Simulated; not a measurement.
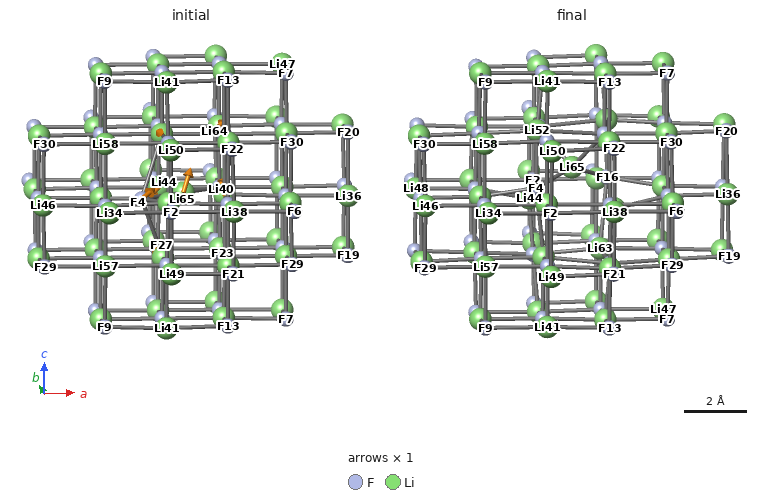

The structure of a defect cell of composition F$_{32}$Li$_{33}$ before (left) and after (right) a relaxation, at one scale. The orange arrows give the displacements, at their true length.

Style: ball-and-stick. Shown: the atoms within 5.8 Å of the atom that moves most (axes of the cell of the calculation (origin shifted)), from a free direction.

Level of theory: DFT, PBEsol, PAW, plane waves. (plane-wave cutoff 420 eV; k-point mesh 1 × 1 × 1; mesh shifted by (0.25, 0.25, 0.25); collinear spin; atoms relaxed in a fixed cell; force threshold 0.03 eV/Å; at most 80 steps)

### Summarise the run.

The atom that moves furthest is a Li atom (0.87 Å along [1 1 3]). Largest moves by element: Li 0.87 Å, F 0.73 Å. The cell stays as it was. Near-neighbour distances that change, for instance: Li–Li 2.251 → 3.116 Å, Li–Li 1.466 → 2.172 Å, F–Li 2.490 → 1.842 Å, F–Li 1.958 → 2.605 Å. New near contacts form, among them: F–Li (2.46 → 1.84 Å), F–Li (2.49 → 1.84 Å). Near contacts open, among them: F–Li (1.96 → 2.61 Å), F–Li (2.01 → 2.62 Å). Bond angles that change, for instance: Li–F–Li 149.5° → 100.9°, Li–F–Li 126.4° → 170.5°, Li–F–Li 63.0° → 97.3°. After 11 geometry steps the energy has fallen by 7.211 eV per cell of the calculation. Largest force component: 8.3 eV/Å at the start, 0.014 eV/Å at the end. The run took 86 s on 7 threads of Arm Neoverse-V2, peak memory 1.6 GiB.

Limits of the set-up: the periodic images lie only 8.0 Å apart, so the values are limited by the cell's size.
